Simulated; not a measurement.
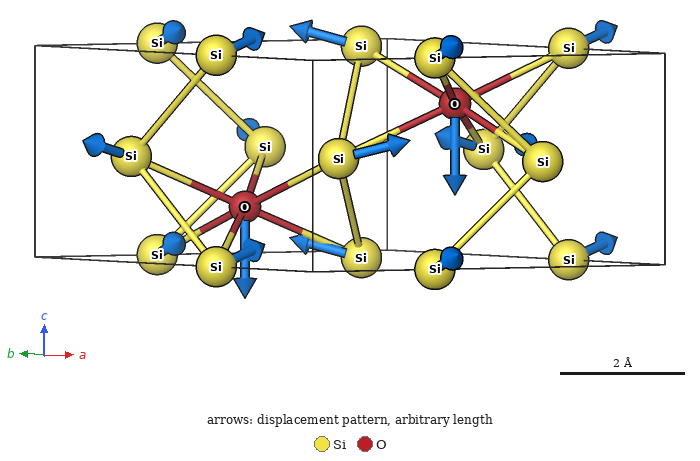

Lattice vibrations of a crystal of Si$_{3}$O (a generated structure), space group P6₃22 (No. 182), at the zone centre. The optical levels lie at 394i (×2), 293i, 170i (×2), 111i, 77i (×2), 86 (×2), 187 (×2), 205 (×2), 211 (×2), 226, 231, 260, 267, 365 cm⁻¹. One mode is drawn. Displacements are drawn as blue arrows; their common scale and sign are arbitrary. A ball-and-stick model of the cell of the calculation, seen from a free direction.

These are results of an electronic-structure code, DFT PBEsol, scalar-relativistic, plane waves, PAW, not measurements. Set-up: plane-wave cutoff 420 eV; k-point mesh 6 × 6 × 12; occupations fermi dirac; smearing width 0.15 eV; no spin polarisation.

The frequencies depend somewhat on the k-mesh and the smearing.

Q: Which of these frequencies is the drawn mode's?

A: The level at 293i cm⁻¹. This is the A₂ mode, optical level 2 of 14, counted from below, infrared-active by symmetry. The kinetic energy is shared as Si 75 %, O 25 %. In this calculation the crystal has no gap, so free carriers would screen its infrared response. The frequency is imaginary, so the structure is unstable against this distortion. Freezing in the drawn pattern lowers the space group from P6₃22 to P6₃ (No. 173).

Time and hardware: the PBEsol phonon run behind this took 30 min on 4 threads of AMD EPYC (Zen 3), with a peak memory of 2.8 GiB. Command: `dft run input.yaml --threads 4 --pin off --max-ram 12288MiB --backend cpu --events-out ev --progress --plain --runs-dir out`. The host was shared, so the time is rough. The program was a development build.
